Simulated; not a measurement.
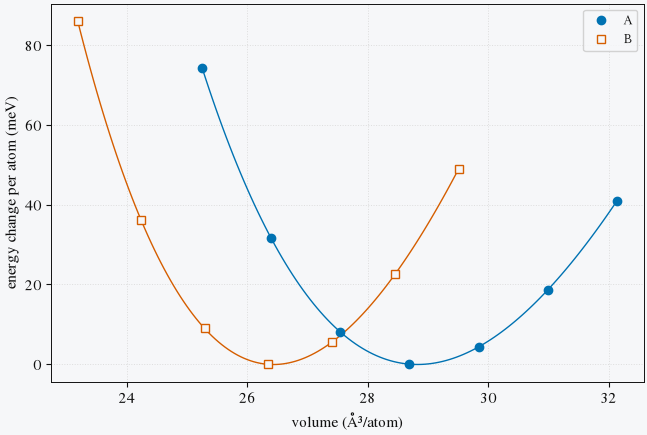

The figure compares two calculations of the energy against volume, each curve from its own zero. The first is for Sn, space group P6_3/mmc (No. 194).

The cell holds 4 atoms.

How it was computed, with an electronic-structure code: plane-wave DFT, scalar-relativistic PAW made under PBE with cores redone for the functional, no dispersion; the given relaxed cell is scaled uniformly, energy at zero smearing counts from the unscaled cell, pressure at the given Fermi-Dirac smearing is positive in compression. Level: RPBE, no spin polarisation.

```
       setting    value
   wave cutoff   420 eV
smearing width   0.1 eV
        k mesh  12×12×4
```

In the second, the level changes from RPBE to PBEsol, each curve being scaled from that level's own relaxed cell.

Which of A and B is the second calculation, and what did the change do?

B. The equilibrium volume falls from 28.83 to 26.43 Å³/atom (−8.3 %) and the bulk modulus rises from 42.2 to 54.0 GPa (+28 %).

V0 and the bulk modulus come from third-order Birch–Murnaghan fits.

Wall time of the runs with 4 atoms in the input: PBEsol equation of state (7 runs), 5 to 7.2 s each; RPBE equation of state (7 runs), 5.2 to 7.8 s each. They ran on 2 threads (processor not recorded). This isn't a like-for-like benchmark. The program was a development build.
